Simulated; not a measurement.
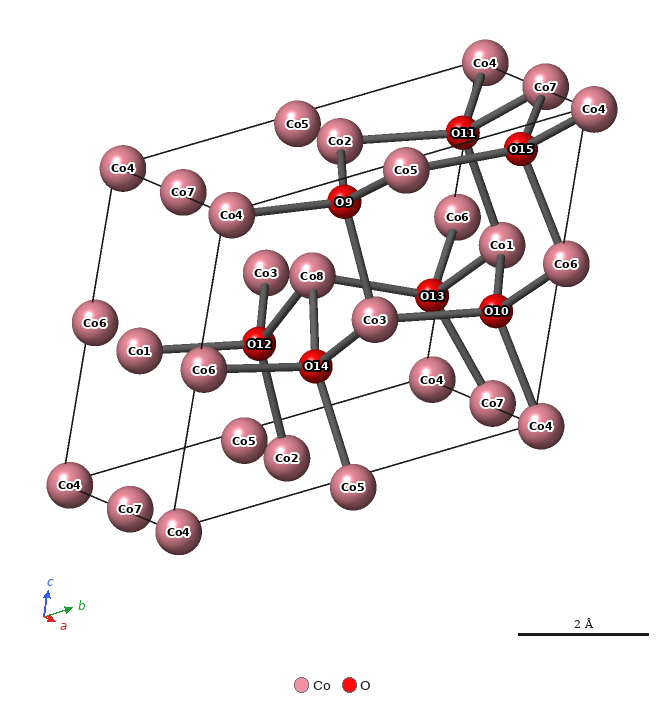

Figure 1. The structure (ball-and-stick view of the reduced cell, seen slightly off an axis; atoms are numbered from 1 in the order of the input). An atom can appear more than once, as a periodic image. Near neighbours in the periodic cell (some may lie outside the picture): Co has 4 O at 1.84 to 1.95 Å; Co has 3 O at 1.89 to 1.98 Å; O has 4 Co at 1.84 to 1.98 Å.

Run report: Co$_{8}$O$_{7}$, density-of-states calculation (part 1 of 2)

System: Co$_{8}$O$_{7}$ (15 atoms in the cell).
Method: DFT PBE, scalar-relativistic, plane waves, PAW, spin-polarised.

The structure was built on a prototype by a generator; it need not be a known phase. It belongs to a series of runs on one base structure; here: 1 of 8 O atoms taken out at random, relaxed in part. Figures and captions count atoms from 1; the log counts them from 0 in places.

The program's output
```
Warning: the band count 106 (scf.n_extra_bands) hosts the net moment |M| = 0.1500 μB (N_el = 178) but caps the reachable moment at 2·n_bands − N_el = 34.0000 μB, below the 119 bands that the automatic rule leaves for it — a moment growing past the seed, or the majority channel's smearing tail, pins there with fewer empty majority states than that count leaves; raise or omit scf.n_extra_bands unless the cap is intended
scf.n_extra_bands = 17 over 89 filled bands (N_el = 178.0): the run solves 106 bands
Engine: dft, x86_64-unknown-linux-gnu
Pseudopotentials: kind: paw
Pseudopotential: Co, paw, valence charge 17, recommended cutoff 420 eV (normal), Co.paw
Pseudopotential: O, paw, valence charge 6, recommended cutoff 420 eV (normal), O.paw
Functional definition: PBE
  parameter kappa = 0.804
  parameter beta = 0.06672455060314922
  exchange = pbe_x(kappa = kappa, mu = beta*pi^2/3)
  correlation = pbe_c(beta = beta)
Crystal: 15 atoms, lattice volume = 160.998 Å³
Basis set: ecut = 420 eV, 3139 PW (Γ), exchange–correlation on 90×90×90 points (8 copies of the dense FFT grid, shifted against one another)
Bands: 106, of which v1, the nominal top of the filled ones, is band 89 counted from 1 (88 counted from 0)
Symmetry: 1 space group operations
Space group: P1 (ITA 1), of the structure as read, at distance tolerance 5.4e-5 Å
Magnetic group: BNS 1.1 (UNI 1), of the structure as read, at distance tolerance 5.4e-5 Å
k-points: 76 of 150 (time reversal used)
Non-local potential: Co, projectors of the file, l = 0: 3, l = 1: 2, l = 2: 3, l = 3: 1
Non-local potential: O, projectors of the file, l = 0: 2, l = 1: 2, l = 2: 1
PAW form: soft (Blöchl's): semilocal exchange-correlation on the pseudo side does not see the compensation charge
PAW one-centre angular grid: Co, 590 points (default); XC on 64 Gauss nodes
PAW one-centre angular grid: O, 110 points (default); XC on 64 Gauss nodes
Initial density: superposition of atomic densities (chi_scale 0.1, normalization cell, long waves kept (reshape's long-wave potential 0.25 eV rms))
Starting moments: Σ|m| = 19.05 μB on 15 of 15 sites
Initial wavefunctions: pseudopotential atomic-orbital guess
Functional: x = pbe(κ = 0.804, μ = 0.2195149727645171), c = pbe(β = 0.06672455060314922)
SCF iter   1: F=—  HF=-44999.494464 eV  |F-HF|=—  |Δ(HF+E_count)|=         —  Δρ=2.85e-1 (↑2.19e-1 ↓2.85e-1)  dr2=2.93e2  dr2_m=2.65e1  M=-1.090 μB ∫|m|=7.328 μB  β_m=0.30  ethr=3.10e-3  ⟨swp⟩=6.0  Hψ=48494  notcnv=0  defer=14
preconditioner: auto → Kerker (q_TF=auto, 2.774 Å⁻¹)  [metal: Δε(μ)=0.003 eV  Ē_g=7.401 eV  σ=0.100 eV  W_gap=0.01  n_scr=58 (ndim 8)  ℏωp=31.2 eV  f_vac=0.000  D(μ)=11.12/eV (n_scr^D=120)]
spin=Collinear: Kerker preconditioning applied to the charge; magnetization (m = ρ↑ − ρ↓) channel mixes plain (no charge-response kernel on spin).
SCF iter   2: F=—  HF=-44980.854114 eV  |F-HF|=—  |Δ(HF+E_count)|=    1.86e1  Δρ=2.24e-1 (↑2.01e-1 ↓2.24e-1)  dr2=2.07e2  dr2_m=8.58e0  M=2.189 μB ∫|m|=14.829 μB  β_m=0.30  ethr=3.10e-3  ⟨swp⟩=3.3  Hψ=38630  notcnv=0  defer=849
SCF iter   3: F=—  HF=-44984.175520 eV  |F-HF|=—  |Δ(HF+E_count)|=    3.32e0  Δρ=2.75e-1 (↑2.66e-1 ↓2.75e-1)  dr2=3.85e2  dr2_m=2.44e1  M=-4.592 μB ∫|m|=12.670 μB  β_m=0.30  ethr=3.10e-3  ⟨swp⟩=3.1  Hψ=35483  notcnv=0  defer=626
SCF iter   4: F=—  HF=-44973.891268 eV  |F-HF|=—  |Δ(HF+E_count)|=    1.03e1  Δρ=9.24e-2 (↑4.45e-2 ↓9.24e-2)  dr2=3.30e1  dr2_m=2.04e0  M=-1.413 μB ∫|m|=12.985 μB  β_m=0.30  ethr=3.10e-3  ⟨swp⟩=3.0  Hψ=30299  notcnv=0  defer=823
SCF iter   5: F=—  HF=-44974.940506 eV  |F-HF|=—  |Δ(HF+E_count)|=    1.05e0  Δρ=1.40e-1 (↑1.04e-1 ↓1.40e-1)  dr2=6.76e1  dr2_m=5.48e0  M=-2.843 μB ∫|m|=12.994 μB  β_m=0.30  ethr=3.10e-3  ⟨swp⟩=2.0  Hψ=33793  notcnv=0  defer=792
SCF iter   6: F=—  HF=-44977.636475 eV  |F-HF|=—  |Δ(HF+E_count)|=    2.70e0  Δρ=2.40e-1 (↑1.46e-1 ↓2.40e-1)  dr2=1.94e2  dr2_m=1.32e1  M=0.150 μB ∫|m|=14.269 μB  β_m=0.30  ethr=3.10e-3  ⟨swp⟩=3.2  Hψ=29570  notcnv=0  defer=808
SCF iter   7: F=—  HF=-44974.256324 eV  |F-HF|=—  |Δ(HF+E_count)|=    3.38e0  Δρ=1.45e-1 (↑9.52e-2 ↓1.45e-1)  dr2=7.96e1  dr2_m=4.22e0  M=-0.265 μB ∫|m|=14.698 μB  β_m=0.30  ethr=3.10e-3  ⟨swp⟩=2.3  Hψ=24264  notcnv=0  defer=686
SCF iter   8: F=—  HF=-44973.040647 eV  |F-HF|=—  |Δ(HF+E_count)|=    1.22e0  Δρ=9.94e-2 (↑5.24e-2 ↓9.94e-2)  dr2=3.34e1  dr2_m=1.83e0  M=-0.007 μB ∫|m|=15.144 μB  β_m=0.30  ethr=3.10e-3  ⟨swp⟩=2.0  Hψ=18534  notcnv=0  defer=692
SCF iter   9: F=—  HF=-44972.647482 eV  |F-HF|=—  |Δ(HF+E_count)|=   3.93e-1  Δρ=6.36e-2 (↑4.29e-2 ↓6.36e-2)  dr2=1.62e1  dr2_m=9.08e-1  M=-0.244 μB ∫|m|=15.388 μB  β_m=1.00  ethr=3.10e-3  ⟨swp⟩=2.0  Hψ=18392  notcnv=0  defer=701
SCF iter  10: F=—  HF=-44972.152693 eV  |F-HF|=—  |Δ(HF+E_count)|=   4.95e-1  Δρ=3.62e-2 (↑1.82e-2 ↓3.62e-2)  dr2=1.22e0  dr2_m=8.58e-1  M=-0.615 μB ∫|m|=15.103 μB  β_m=0.30  ethr=3.10e-3  ⟨swp⟩=2.0  Hψ=18131  notcnv=0  defer=730
SCF iter  11: F=—  HF=-44972.244912 eV  |F-HF|=—  |Δ(HF+E_count)|=   9.22e-2  Δρ=3.03e-2 (↑2.19e-2 ↓3.03e-2)  dr2=1.60e0  dr2_m=6.66e-1  M=-0.511 μB ∫|m|=15.266 μB  β_m=0.30  ethr=6.83e-4  ⟨swp⟩=2.0  Hψ=19531  notcnv=0  defer=773
SCF iter  12: F=—  HF=-44972.316774 eV  |F-HF|=—  |Δ(HF+E_count)|=   7.19e-2  Δρ=2.97e-2 (↑1.95e-2 ↓2.97e-2)  dr2=1.24e0  dr2_m=6.23e-1  M=-0.361 μB ∫|m|=15.341 μB  β_m=0.30  ethr=6.83e-4  ⟨swp⟩=2.0  Hψ=17776  notcnv=0  defer=777
SCF iter  13: F=—  HF=-44972.359616 eV  |F-HF|=—  |Δ(HF+E_count)|=   4.28e-2  Δρ=2.68e-2 (↑1.42e-2 ↓2.68e-2)  dr2=4.42e-1  dr2_m=5.64e-1  M=-0.369 μB ∫|m|=15.342 μB  β_m=0.30  ethr=6.83e-4  ⟨swp⟩=2.0  Hψ=17444  notcnv=0  defer=790
SCF iter  14: F=—  HF=-44972.409490 eV  |F-HF|=—  |Δ(HF+E_count)|=   4.99e-2  Δρ=2.12e-2 (↑1.34e-2 ↓2.12e-2)  dr2=3.62e-1  dr2_m=3.74e-1  M=-0.416 μB ∫|m|=15.453 μB  β_m=0.30  ethr=2.48e-4  ⟨swp⟩=1.5  Hψ=16367  notcnv=0  defer=808
SCF iter  15: F=—  HF=-44972.437316 eV  |F-HF|=—  |Δ(HF+E_count)|=   2.78e-2  Δρ=1.27e-2 (↑1.19e-2 ↓1.27e-2)  dr2=1.01e-1  dr2_m=1.99e-1  M=-0.220 μB ∫|m|=15.687 μB  β_m=0.30  ethr=2.04e-4  ⟨swp⟩=1.9  Hψ=16503  notcnv=0  defer=808
Mixer restart at iter 15: flushing history
spin-set hold released at iteration 15 (site moments' squared step at or under half its running peak, from the soft ceiling on): the magnetisation degrees of freedom join the quasi-Newton model from the next iteration; the mixer history was flushed
SCF iter  16: F=—  HF=-44972.474503 eV  |F-HF|=—  |Δ(HF+E_count)|=   3.72e-2  Δρ=2.18e-2 (↑1.25e-2 ↓2.18e-2)  dr2=7.98e-1  dr2_m=2.72e-1  M=-0.390 μB ∫|m|=15.596 μB  β_m=0.39  ethr=5.67e-5  ⟨swp⟩=2.0  Hψ=20968  notcnv=0  defer=816  recentre
SCF iter  17: F=—  HF=-44972.481438 eV  |F-HF|=—  |Δ(HF+E_count)|=   6.94e-3  Δρ=1.75e-2 (↑1.22e-2 ↓1.75e-2)  dr2=6.88e-1  dr2_m=1.66e-1  M=-0.095 μB ∫|m|=15.848 μB  β_m=0.13  ethr=5.67e-5  ⟨swp⟩=2.0  Hψ=29345  notcnv=0  defer=846
SCF iter  18: F=—  HF=-44972.505758 eV  |F-HF|=—  |Δ(HF+E_count)|=   2.43e-2  Δρ=1.90e-2 (↑9.47e-3 ↓1.90e-2)  dr2=7.53e-1  dr2_m=1.51e-1  M=-0.110 μB ∫|m|=15.902 μB  β_m=0.08  ethr=5.67e-5  ⟨swp⟩=2.1  Hψ=21413  notcnv=0  defer=853
SCF iter  19: F=—  HF=-44972.497274 eV  |F-HF|=—  |Δ(HF+E_count)|=   8.48e-3  Δρ=6.31e-3 (↑5.00e-3 ↓6.31e-3)  dr2=1.70e-2  dr2_m=4.39e-2  M=-0.138 μB ∫|m|=15.945 μB  β_m=0.17  ethr=5.67e-5  ⟨swp⟩=2.1  Hψ=19983  notcnv=0  defer=853
SCF iter  20: F=—  HF=-44972.506217 eV  |F-HF|=—  |Δ(HF+E_count)|=   8.94e-3  Δρ=3.12e-3 (↑2.72e-3 ↓3.12e-3)  dr2=7.56e-3  dr2_m=9.78e-3  M=-0.055 μB ∫|m|=16.168 μB  β_m=0.34  ethr=9.53e-6  ⟨swp⟩=2.0  Hψ=30071  notcnv=0  defer=858
SCF iter  21: F=—  HF=-44972.508002 eV  |F-HF|=—  |Δ(HF+E_count)|=   1.78e-3  Δρ=2.76e-3 (↑1.95e-3 ↓2.76e-3)  dr2=1.14e-2  dr2_m=5.02e-3  M=-0.072 μB ∫|m|=16.129 μB  β_m=0.54  ethr=4.25e-6  ⟨swp⟩=2.0  Hψ=28889  notcnv=0  defer=857
SCF iter  22: F=—  HF=-44972.508443 eV  |F-HF|=—  |Δ(HF+E_count)|=   4.41e-4  Δρ=3.78e-3 (↑1.55e-3 ↓3.78e-3)  dr2=2.35e-2  dr2_m=6.74e-3  M=-0.077 μB ∫|m|=16.135 μB  β_m=0.55  ethr=4.25e-6  ⟨swp⟩=2.0  Hψ=17926  notcnv=0  defer=857
SCF iter  23: F=—  HF=-44972.510100 eV  |F-HF|=—  |Δ(HF+E_count)|=   1.66e-3  Δρ=3.60e-3 (↑2.24e-3 ↓3.60e-3)  dr2=3.78e-2  dr2_m=3.88e-3  M=-0.041 μB ∫|m|=16.236 μB  β_m=0.49  ethr=4.25e-6  ⟨swp⟩=2.1  Hψ=20173  notcnv=0  defer=857
SCF iter  24: F=—  HF=-44972.509050 eV  |F-HF|=—  |Δ(HF+E_count)|=   1.05e-3  Δρ=2.24e-3 (↑1.25e-3 ↓2.24e-3)  dr2=1.13e-2  dr2_m=2.06e-3  M=-0.043 μB ∫|m|=16.256 μB  β_m=0.49  ethr=4.25e-6  ⟨swp⟩=2.0  Hψ=18014  notcnv=0  defer=855
SCF iter  25: F=—  HF=-44972.509192 eV  |F-HF|=—  |Δ(HF+E_count)|=   1.42e-4  Δρ=2.34e-3 (↑7.14e-4 ↓2.34e-3)  dr2=1.08e-2  dr2_m=1.74e-3  M=-0.056 μB ∫|m|=16.240 μB  β_m=0.42  ethr=4.25e-6  ⟨swp⟩=1.5  Hψ=15838  notcnv=0  defer=850
SCF iter  26: F=—  HF=-44972.509086 eV  |F-HF|=—  |Δ(HF+E_count)|=   1.06e-4  Δρ=1.98e-3 (↑6.27e-4 ↓1.98e-3)  dr2=8.24e-3  dr2_m=1.08e-3  M=-0.067 μB ∫|m|=16.218 μB  β_m=0.29  ethr=4.25e-6  ⟨swp⟩=1.5  Hψ=16445  notcnv=0  defer=850
SCF iter  27: F=—  HF=-44972.508914 eV  |F-HF|=—  |Δ(HF+E_count)|=   1.72e-4  Δρ=5.38e-4 (↑5.38e-4 ↓4.91e-4)  dr2=1.20e-3  dr2_m=8.37e-5  M=-0.066 μB ∫|m|=16.230 μB  β_m=0.23  ethr=4.25e-6  ⟨swp⟩=1.0  Hψ=15367  notcnv=0  defer=850
SCF iter  28: F=—  HF=-44972.508891 eV  |F-HF|=—  |Δ(HF+E_count)|=   2.29e-5  Δρ=2.43e-4 (↑1.53e-4 ↓2.43e-4)  dr2=1.24e-4  dr2_m=3.66e-5  M=-0.061 μB ∫|m|=16.236 μB  β_m=0.32  ethr=6.77e-7  ⟨swp⟩=1.0  Hψ=15316  notcnv=0  defer=850
SCF iter  29: F=—  HF=-44972.508890 eV  |F-HF|=—  |Δ(HF+E_count)|=   8.36e-7  Δρ=3.08e-4 (↑2.84e-4 ↓3.08e-4)  dr2=3.93e-4  dr2_m=2.50e-5  M=-0.057 μB ∫|m|=16.238 μB  β_m=0.26  ethr=6.96e-8  ⟨swp⟩=1.9  Hψ=17189  notcnv=0  defer=850  recentre
SCF iter  30: F=—  HF=-44972.508885 eV  |F-HF|=—  |Δ(HF+E_count)|=   5.57e-6  Δρ=2.26e-4 (↑1.51e-4 ↓2.26e-4)  dr2=1.03e-4  dr2_m=2.61e-5  M=-0.062 μB ∫|m|=16.240 μB  β_m=0.38  ethr=6.96e-8  ⟨swp⟩=2.0  Hψ=17238  notcnv=0  defer=850
SCF iter  31: F=—  HF=-44972.508892 eV  |F-HF|=—  |Δ(HF+E_count)|=   7.06e-6  Δρ=1.99e-4 (↑1.24e-4 ↓1.99e-4)  dr2=9.02e-5  dr2_m=1.34e-5  M=-0.061 μB ∫|m|=16.244 μB  β_m=0.43  ethr=5.80e-8  ⟨swp⟩=1.2  Hψ=15677  notcnv=0  defer=850
SCF iter  32: F=—  HF=-44972.509189 eV  |F-HF|=—  |Δ(HF+E_count)|=   2.97e-4  Δρ=2.71e-4 (↑2.71e-4 ↓1.90e-4)  dr2=2.61e-4  dr2_m=1.90e-5  M=-0.060 μB ∫|m|=16.246 μB  β_m=0.43  ethr=5.07e-8  ⟨swp⟩=2.0  Hψ=18693  notcnv=0  defer=852
SCF iter  33: F=—  HF=-44972.509183 eV  |F-HF|=—  |Δ(HF+E_count)|=   5.79e-6  Δρ=1.67e-4 (↑6.01e-5 ↓1.67e-4)  dr2=6.12e-5  dr2_m=8.40e-6  M=-0.061 μB ∫|m|=16.245 μB  β_m=0.32  ethr=5.07e-8  ⟨swp⟩=2.0  Hψ=17207  notcnv=0  defer=852
SCF iter  34: F=—  HF=-44972.509181 eV  |F-HF|=—  |Δ(HF+E_count)|=   1.28e-6  Δρ=1.20e-4 (↑4.13e-5 ↓1.20e-4)  dr2=2.56e-5  dr2_m=5.44e-6  M=-0.060 μB ∫|m|=16.246 μB  β_m=0.28  ethr=3.44e-8  ⟨swp⟩=1.0  Hψ=15246  notcnv=0  defer=852
SCF iter  35: F=—  HF=-44972.509181 eV  |F-HF|=—  |Δ(HF+E_count)|=   1.37e-7  Δρ=5.33e-5 (↑3.91e-5 ↓5.33e-5)  dr2=8.54e-6  dr2_m=1.00e-6  M=-0.060 μB ∫|m|=16.246 μB  β_m=0.25  ethr=1.44e-8  ⟨swp⟩=1.1  Hψ=15269  notcnv=0  defer=852
SCF iter  36: F=—  HF=-44972.509181 eV  |F-HF|=—  |Δ(HF+E_count)|=   7.05e-8  Δρ=4.79e-5 (↑1.92e-5 ↓4.79e-5)  dr2=5.22e-6  dr2_m=6.95e-7  M=-0.060 μB ∫|m|=16.246 μB  β_m=0.21  ethr=4.80e-9  ⟨swp⟩=1.0  Hψ=15225  notcnv=0  defer=852
SCF iter  37: F=—  HF=-44972.509181 eV  |F-HF|=—  |Δ(HF+E_count)|=   5.20e-8  Δρ=4.51e-5 (↑1.90e-5 ↓4.51e-5)  dr2=3.97e-6  dr2_m=7.71e-7  M=-0.060 μB ∫|m|=16.246 μB  β_m=0.19  ethr=2.93e-9  ⟨swp⟩=1.1  Hψ=15288  notcnv=0  defer=852
SCF iter  38: F=—  HF=-44972.509181 eV  |F-HF|=—  |Δ(HF+E_count)|=   6.94e-8  Δρ=2.21e-5 (↑2.21e-5 ↓2.04e-5)  dr2=1.85e-6  dr2_m=2.91e-7  M=-0.061 μB ∫|m|=16.246 μB  β_m=0.15  ethr=2.23e-9  ⟨swp⟩=1.0  Hψ=15225  notcnv=0  defer=852
SCF iter  39: F=—  HF=-44972.509181 eV  |F-HF|=—  |Δ(HF+E_count)|=   3.12e-8  Δρ=9.99e-6 (↑9.99e-6 ↓7.26e-6)  dr2=3.46e-7  dr2_m=5.55e-8  M=-0.060 μB ∫|m|=16.246 μB  β_m=0.38  ethr=1.04e-9  ⟨swp⟩=1.0  Hψ=15225  notcnv=0  defer=852
SCF iter  40: F=—  HF=-44972.509181 eV  |F-HF|=—  |Δ(HF+E_count)|=   3.98e-8  Δρ=1.58e-5 (↑1.20e-5 ↓1.58e-5)  dr2=7.67e-7  dr2_m=1.04e-7  M=-0.061 μB ∫|m|=16.246 μB  β_m=0.36  ethr=1.94e-10  ⟨swp⟩=1.4  Hψ=15644  notcnv=0  defer=852
SCF iter  41: F=—  HF=-44972.509181 eV  |F-HF|=—  |Δ(HF+E_count)|=  3.49e-10  Δρ=1.33e-5 (↑1.33e-5 ↓1.01e-5)  dr2=5.86e-7  dr2_m=7.77e-8  M=-0.061 μB ∫|m|=16.246 μB  β_m=0.33  ethr=1.94e-10  ⟨swp⟩=2.0  Hψ=17328  notcnv=0  defer=852
SCF iter  42: F=—  HF=-44972.509181 eV  |F-HF|=—  |Δ(HF+E_count)|=   2.48e-8  Δρ=1.68e-5 (↑1.33e-5 ↓1.68e-5)  dr2=9.78e-7  dr2_m=9.23e-8  M=-0.061 μB ∫|m|=16.246 μB  β_m=0.24  ethr=1.94e-10  ⟨swp⟩=2.0  Hψ=18435  notcnv=0  defer=852
SCF iter  43: F=—  HF=-44972.509181 eV  |F-HF|=—  |Δ(HF+E_count)|=   2.47e-8  Δρ=1.36e-5 (↑4.35e-6 ↓1.36e-5)  dr2=3.71e-7  dr2_m=5.81e-8  M=-0.061 μB ∫|m|=16.246 μB  β_m=0.18  ethr=1.94e-10  ⟨swp⟩=1.4  Hψ=16050  notcnv=0  defer=852
SCF iter  44: F=-44972.509181 eV  HF=-44972.509181 eV  |F-HF|=3.30e-8  |Δ(HF+E_count)|=   8.08e-9  Δρ=4.07e-6 (↑3.43e-6 ↓4.07e-6)  dr2=5.29e-8  dr2_m=1.06e-8  M=-0.061 μB ∫|m|=16.246 μB  ethr=5.62e-11  ⟨swp⟩=9.3  Hψ=57276  notcnv=0
SCF 1 converged in 44 iterations: F = -44972.509181 eV  dr2 = 5.29e-8
  greatest PAW one-centre occupation: 1.003 electrons in one spin orbital (limit 2), on the Co atom at site 5 (counted from 0), in its partial waves of l = 1
```

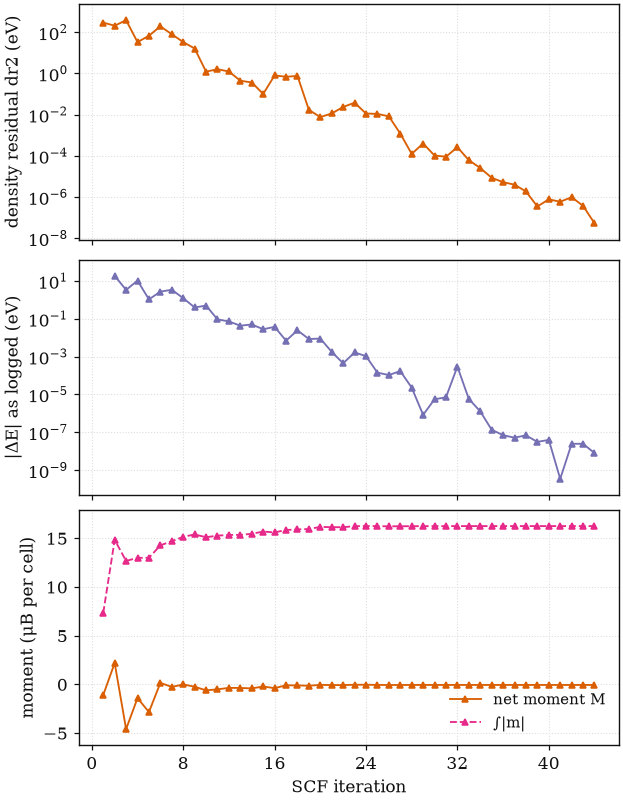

Figure 2. Convergence of the self-consistent field: density residual dr2, size of the energy change and magnetic moment against the SCF iteration. The residual falls unevenly and jumps up by a factor of two or more 7 times on the way down. The net moment goes from −1.1 to −0.1 μB per cell, with excursions between −4.6 and 2.2 on the way.

```
SCF converged after 44 iterations
Magnetization: -0.0605 μB (88.9697 up, 89.0303 down)
Absolute magnetization: 16.2466 μB (∫|ρ↑−ρ↓|, with the PAW one-centre terms)
Spin contamination: 7.4069 ħ² per cell (⟨S²⟩ above its minimum at these occupations)
Per-site moments (μB) at R_I (Å): [(-1.78820950967714, 0.7607159290722209), (-1.5193245585279476, 0.7929846542964937), (-1.7790565948491417, 0.7640205259448345), (-1.7526513285915588, 0.7809593087887047), (1.6979435060740684, 0.777605362929612), (1.8746381986751055, 0.7869298234895848), (1.7116941733790538, 0.7802010033287994), (1.7406915752141845, 0.7839295174462346), (-0.0926009353871156, 0.777605362929612), (-0.12501679346786876, 0.7869298234895848), (-0.0941933410811683, 0.7802010033287994), (-0.10250379422138718, 0.7839295174462346), (0.08782419555310003, 0.7607159290722209), (0.0948562660150117, 0.7640205259448345), (0.12204216793870319, 0.7809593087887047)]
Free energy (F): -44972.509181 eV
Harris-Foulkes:  -44972.509181 eV  (|F-HF|=3.30e-8)
Internal energy: -44972.451864 eV  (E = F + TS)
E sigma→0 (E₀):  -44972.480522 eV
Entropy (-TS):   -0.057318 eV (-3.821 meV/atom)
Fermi energy:    12.472894 eV
```

Time and hardware: the PBE single point behind this (15 atoms in its input) took 3.6 min of wall time on 4 threads of Intel Xeon Platinum 8259CL (Skylake/Cascade Lake), with a peak memory of 2 GiB. Command: `dft run input.yaml --threads 4 --pin off --max-ram 9216MiB --backend cpu --events-out ev --progress --plain --runs-dir out`. The machine was shared, so the time is rough. The program was a development build.
